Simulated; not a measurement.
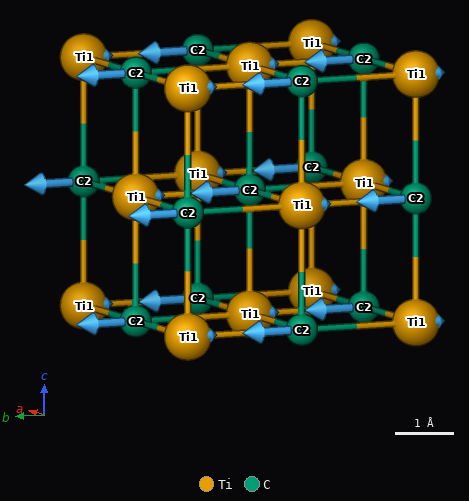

One vibrational mode of crystalline TiC (a generated structure) at the zone centre. The blue arrows are the displacements of the atoms (eigenvector over the root of the mass), of arbitrary overall length and sign. Style: ball-and-stick. Shown: the conventional cell (4 times the calculation's cell), from a free direction. Lengths and directions refer to the drawn axes.

Computed with DFT PBE, scalar-relativistic, plane waves, PAW. Settings: plane-wave cutoff 420 eV; k-point mesh 24 × 24 × 24; occupations fermi dirac; smearing width 0.15 eV; no spin polarisation.

The frequencies depend somewhat on the k-mesh and the smearing.

Q: Give the symmetry, activity and frequency of this mode.

A: This is the T₁u mode (triply degenerate; one member of the set is drawn) at 514 cm⁻¹, the only optical level, infrared-active by symmetry. The C sublattice moves against the Ti sublattice, along b; it stretches short C–Ti bonds (2.17 Å); the kinetic energy is shared as C 80 %, Ti 20 %. In this calculation the crystal has no gap, so free carriers would screen its infrared response.

The PBE phonon run behind this took 38 s (wall time) on one thread of Intel Xeon 6975P-C (Granite Rapids), with a peak memory of 1.2 GiB. Launch command: `dft run input.yaml --threads 1 --pin off --max-ram 2048MiB --backend cpu --events-out ev --progress --plain --runs-dir out`. The host was shared with other jobs. The program was a development build.
